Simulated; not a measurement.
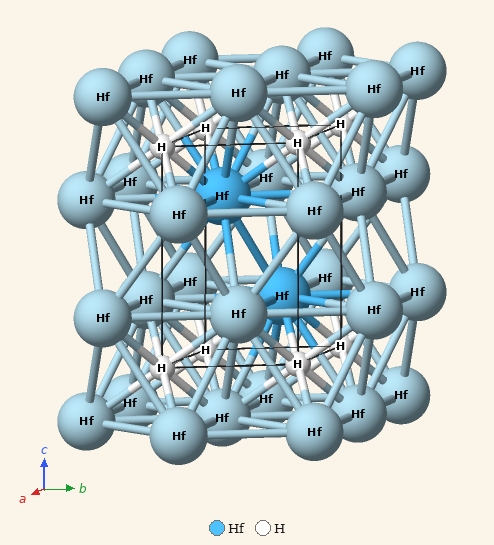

The image is a ball-and-stick drawing of a crystal, viewed slightly off an axis. Thin lines show the conventional unit cell, with boundary atoms drawn in all their periodic places. Atoms of adjacent cells appear where they bond to atoms in the box, in fainter colours. Cell: a = 3.22 Å, b = 3.22 Å, c = 5.19 Å, α = 90.00°, β = 90.00°, γ = 120.00°.

The initial geometry was a structure type filled with these elements by a generator (whether the compound takes this form wasn't checked). Earlier steps of the study may have refined or changed the cell and positions. It was run through an electronic-structure code as a DFT input.

Explain the picture.

Answer. The stoichiometry is Hf2H. It is primitive hexagonal, space group P-3m1 (No. 164). Counting shared atoms by their share gives 2 Hf, 1 H, or 3 atoms. From the bonds in the picture, the coordination numbers come out as Hf 15 and H 6.

Setup: DFT PBE, scalar-relativistic, plane waves, PAW; wavefunction cutoff 420 eV, k-point mesh 18×18×10, Gaussian smearing of 0.1 eV, no spin polarisation.

Is the electronic structure metallic or gapped?

Answer. No gap: in this calculation bands cross the Fermi level.

Predict the Bader charges.

Answer. Hf +0.36 e; H -0.72 e.

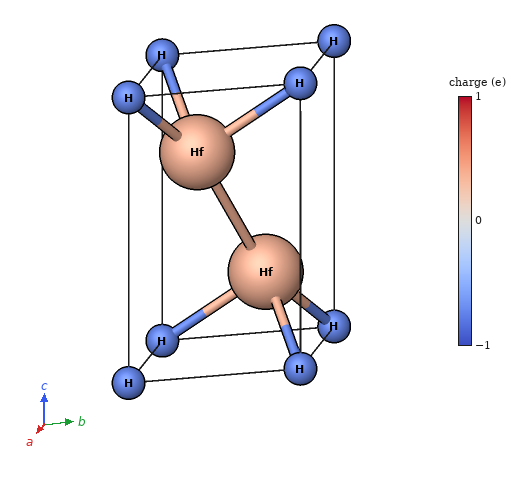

The atoms coloured by those charges. The run's cell of 3 atoms is drawn.

Is this the optimised geometry for these settings?

Answer. Yes. All forces vanish to within 0.01 eV/Å. The pressure is 0.0 GPa, close to zero.

The PBE single point behind this (3 atoms in its input) needed 77 s of wall time on one thread of Arm Neoverse V1, with a peak memory of 0.77 GiB. Launch command: `dft run input.yaml --threads 1 --pin off --max-ram 2560MiB --backend cpu --events-out ev --progress --plain --runs-dir out`. The host was shared, so the time is rough. The program was a development build.
